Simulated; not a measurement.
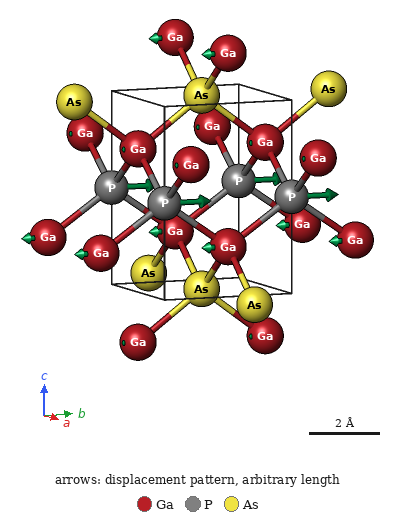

One vibrational mode of crystalline Ga₂AsP (a generated structure) at the zone centre. The green arrows are the displacements of the atoms (eigenvector over the root of the mass), of arbitrary overall length and sign. Style: ball-and-stick. Shown: the cell of the calculation, slightly off an axis.

All numbers below come from an electronic-structure code, DFT PBE, scalar-relativistic, plane waves, PAW.

Input file:
```yaml
crystal:
  lattice:
    - [3.9759865911, 0.0, 0.0]
    - [0.0, 3.9759865911, 0.0]
    - [0.0, 0.0, 5.625470866]
  atoms:
    - { symbol: Ga, position: [0.5, 0.0, 0.7409493064] }
    - { symbol: Ga, position: [0.0, 0.5, 0.2590506936] }
    - { symbol: P, position: [0.0, 0.0, 0.5] }
    - { symbol: As, position: [0.5, 0.5, 0.0] }
basis:
  ecutwfc: 420
kpoints:
  mp_grid: { grid: [8, 8, 6] }
hamiltonian:
  xc: pbe
scf:
  occupations: { method: fixed }
output:
  eigenvalues: true
phonons:
  method: dfpt
  dielectric: true
  rigid_motions: translations
  eigenvectors: true
  qmesh: [2, 2, 1]
  temperatures: { t_max: 1000, t_step: 100 }
  qpath:
    path:
      - [[0.0, 0.0, 0.0], [0.0, 0.5, 0.0], [0.5, 0.5, 0.0], [0.0, 0.0, 0.0], [0.0, 0.0, 0.5], [0.0, 0.5, 0.5], [0.5, 0.5, 0.5], [0.0, 0.0, 0.5]]
      - [[0.0, 0.5, 0.0], [0.0, 0.5, 0.5]]
      - [[0.5, 0.5, 0.0], [0.5, 0.5, 0.5]]
    npoints: 8
```

Launched with:
```bash
dft run input.yaml --threads 1 --pin off --max-ram 2560MiB --backend cpu --events-out ev --progress --plain --runs-dir out
```

Frequencies are those without the non-analytic (LO–TO) term.

Describe the mode and give its frequency.

Answer. This is the E mode (doubly degenerate; one member of the set is drawn) at 40.8 meV, optical level 5 of 6, counted from below, infrared- and Raman-active by symmetry. The As atoms hardly move; it stretches short Ga–P bonds (2.41 Å); the kinetic energy is shared as P 74 %, Ga 26 %. Its infrared intensity is 14 (D/Å)²/amu for the set.

Cost: the PBE phonon run behind this took 24 min (wall time) on one thread of AMD EPYC 7R43 (Zen 3), with a peak memory of 2.1 GiB. The host was shared with other jobs. The program was a development build.
